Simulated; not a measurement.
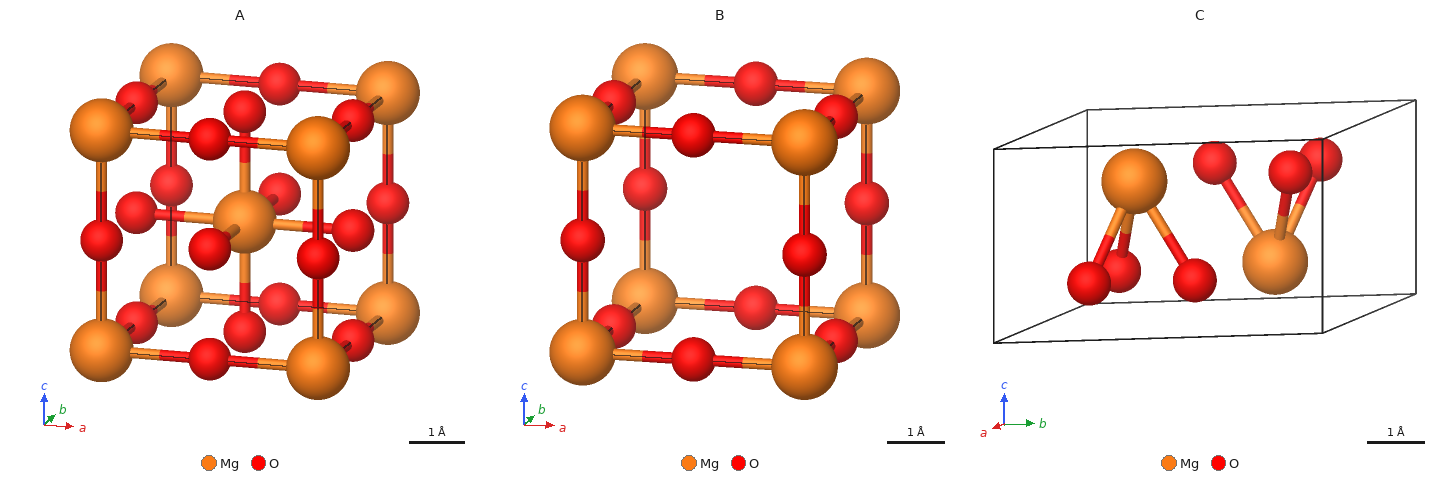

Three structures of MgO₃, each relaxed to rest (conventional cells in solid outline, small ones repeated, each panel with its own scale). Method: DFT PBE, scalar-relativistic, plane waves, PAW, with collinear spins.

Give the type and space group of each panel.

Answer. A: 8 atoms a cell on a body-centred cubic lattice, Im-3m; B: ReO₃ type, Pm-3m; C: 8 atoms a cell on a primitive hexagonal lattice, P6_3/mmc.

Which of these is lowest in energy, and how far above it do the others lie?

Answer. A, then C (+371 meV/atom) and B (+432 meV/atom), energies at zero smearing.

Collect the results in a table.

Answer.
| panel | structure | E − E(lowest) (meV/atom) | volume (Å³/atom) | gap (eV) |
| --- | --- | --- | --- | --- |
| A | Im-3m | 0 | 9.1 | metal |
| C | P6_3/mmc | 371 | 13.7 | metal |
| B | Pm-3m | 432 | 16.7 | metal |

Some of these may be structure types tried for this composition rather than known phases, and the most stable form need not be among them. Gaps are taken on the k-mesh, the band path or extra points of each run.

Run times: 3 timed runs behind this (PBE cell relaxation; inputs of 4 to 8 atoms) took 19 to 99 s of wall time each, on one thread of Arm Neoverse V1 or Intel Xeon 6975P-C (Granite Rapids). The hosts were shared with other jobs. The program was a development build.
